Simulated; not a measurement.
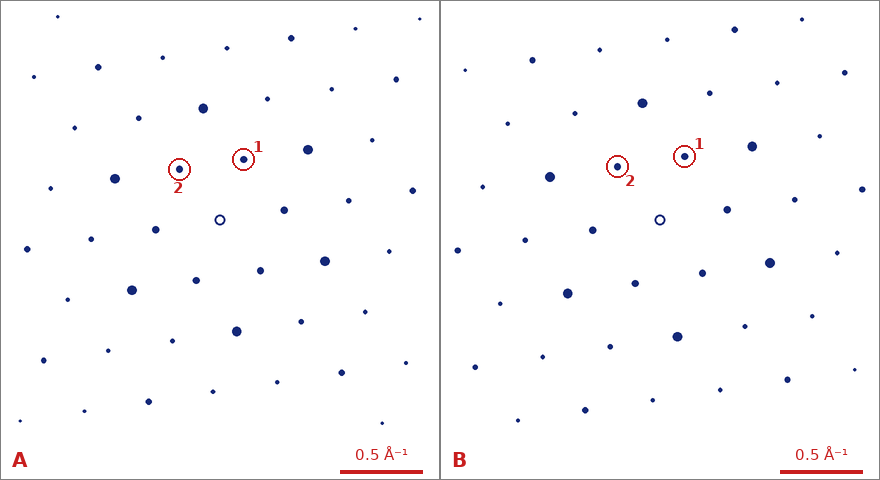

Kinematic electron diffraction patterns (300 kV, B = 0.5 Å², same scale) along [001] of the run's own cell, for the start and the end of one relaxation of CrO2 with the program, DFT PBE, scalar-relativistic, plane waves, PAW. k mesh 14×14×8. The start is a generated model structure, and the relaxation ends in the nearest stationary point of its symmetry, not necessarily the ground state. Spot 1 is -1 1 0 and spot 2 is -1 0 0 in both.

Start structure:

```yaml
crystal:
  lattice:
    - [2.76159, 0.00000, 0.00000]
    - [-1.38079, 2.39161, 0.00000]
    - [0.00000, 0.00000, 4.45502]
  atoms:
    - { symbol: Cr, position: [0.00000, 0.00000, 0.00000] }
    - { symbol: O, position: [0.33333, 0.66667, 0.25200] }
    - { symbol: O, position: [0.66667, 0.33333, 0.74800] }
```

Question: Which pattern belongs to the start structure, and which to the relaxed one?

Answer: B is the start: its cell gives d(1) = 2.392 Å, d(2) = 2.392 Å and an angle of 60.0°. A is the relaxed structure, with d(1) = 2.505 Å (+4.8 %), d(2) = 2.505 Å (+4.8 %) and 60.0°.

Question: Summarise the relaxation behind the change.

Answer: The volume changed by +32.2 % to 12.96 Å³ an atom; with the mean shift removed, the atoms moved by up to 0.40 Å relative to the cell; the space group stayed P-3m1 (No. 164); the free energy fell by 170 meV an atom. Relaxed cell: a = 2.893 Å, b = 2.893 Å, c = 5.365 Å, α = 90.00°, β = 90.00°, γ = 120.00°.

Timing: the PBE cell relaxation behind this (3 atoms in its input) took 4.2 min of wall time on 2 threads of Arm Neoverse V1, with a peak memory of 0.47 GiB. Launch command: `dft run input.yaml --threads 2 --pin off --max-ram 2662MiB --backend cpu --events-out ev --progress --plain --runs-dir out`. The host was shared, and the program was a development build.
